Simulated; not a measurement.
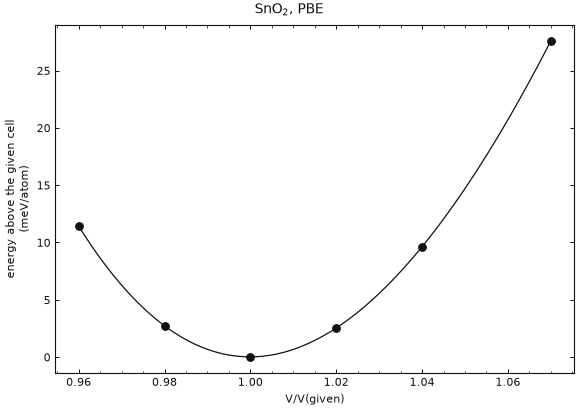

The picture above shows the energy above the given cell against V/V(given) for SnO₂, space group P4_2/mnm (No. 136) (cell built by us, not taken from a database).

Starting cell:
```xyz
6
Lattice="4.8265 0.0000 0.0000 0.0000 4.8265 0.0000 0.0000 0.0000 3.2392" Properties=species:S:1:pos:R:3 pbc="T T T"
Sn    0.0000    0.0000    0.0000
Sn    2.4133    2.4133    1.6196
O     1.4794    1.4794    0.0000
O     3.8927    0.9338    1.6196
O     0.9338    3.8927    1.6196
O     3.3471    3.3471    0.0000
```

Computed with an electronic-structure code: plane-wave density functional theory, PAW datasets, Gaussian smearing 0.05 eV: equation of state, the given cell scaled in volume with shape and atoms relaxed at each volume (as far as symmetry leaves them free); third-order Birch-Murnaghan fit. Level: PBE, spin-orbit.

PAW set soft_2; wave cutoff 420 eV; k mesh 6×6×10; symmetry use detected.

V(given) is 12.58 Å³/atom.

From this curve and the settings, what does the calculation give for the pressure and gap on the k mesh at the same points?

The pressure falls from 7.6 GPa at V/V(given) 0.96 to −9.2 GPa at 1.07, and changes sign near 1.00. The gap on the k mesh stays open and runs from 1.092 eV at V/V(given) 0.96 to 0.151 eV at 1.07.

| V/V(given) | pressure (GPa) | gap on the k mesh (eV) |
| --- | --- | --- |
| 0.96 | 7.6 | 1.092 |
| 0.98 | 3.6 | 0.882 |
| 1.00 | −0.1 | 0.684 |
| 1.02 | −3.2 | 0.510 |
| 1.04 | −5.9 | 0.351 |
| 1.07 | −9.2 | 0.151 |

Timing: 6 of the runs behind this (inputs of 6 atoms) took 76 s to 2.5 min of wall time each (median 89 s), on 4 threads of Arm Neoverse V1. Launch command: `dft run input.yaml --threads 4 --pin off --max-ram 7168MiB --backend cpu --events-out ev --progress --plain --runs-dir out`. The hosts were shared, so the times are rough. The program was a development build.
